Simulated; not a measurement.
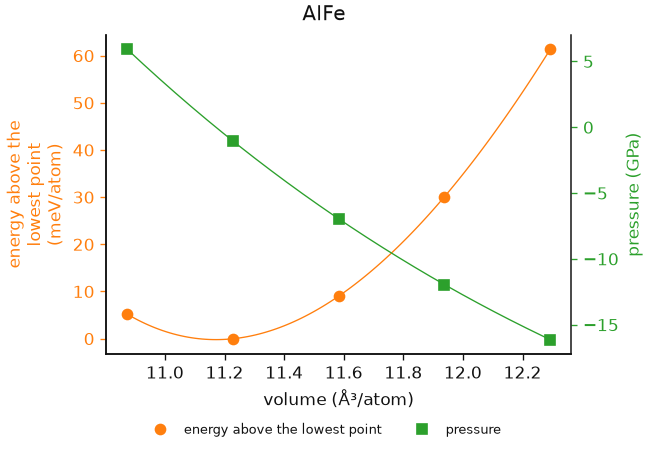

The figure shows the energy above the lowest point and pressure against volume for AlFe, space group Pm-3m (No. 221) (one of a set of cubic test structures, which need not be the stable phase).

Calculation (development build): equation of state of a cubic crystal from periodic Kohn-Sham density functional theory without spin, third-order Birch-Murnaghan fit to the free energies; pressure corrected for the finite basis. Level: HSE06.

- structure type: CsCl
- atoms in cell: 2
- space group number: 221
- lattice centring: simple cubic
- k mesh: 4×4×4
- occupation method: Fermi–Dirac
- occupation width: 0.1 eV
- wave cutoff: 700 eV
- datasets: hard PAW
- density tolerance: 1e-10 eV
- bands: 18
- density cutoff ratio: 4
- search for lower states: default
- exchange singularity: regularized

### Give the fitted equation-of-state parameters.

A third-order Birch–Murnaghan fit gives V0 = 11.17 Å³/atom, B0 = 208 GPa and B′ = 4.3.

### Read off the course of the pressure.

It falls from 5.9 GPa at volume 10.87 Å³/atom to −16.1 GPa at 12.29 Å³/atom, and changes sign near 11.18 Å³/atom.

Caveats: coarse k-mesh, values are not converged in k; no spin polarisation, a magnetic state may lie lower; pseudopotentials made with PBE, not this functional.

The computed values:

```csv
volume (Å³/atom),energy above the lowest point (meV/atom),pressure (GPa)
10.87,5.2,5.9
11.23,0.0,-1.1
11.58,9.0,-7.0
11.94,30.1,-12.0
12.29,61.3,-16.1
```
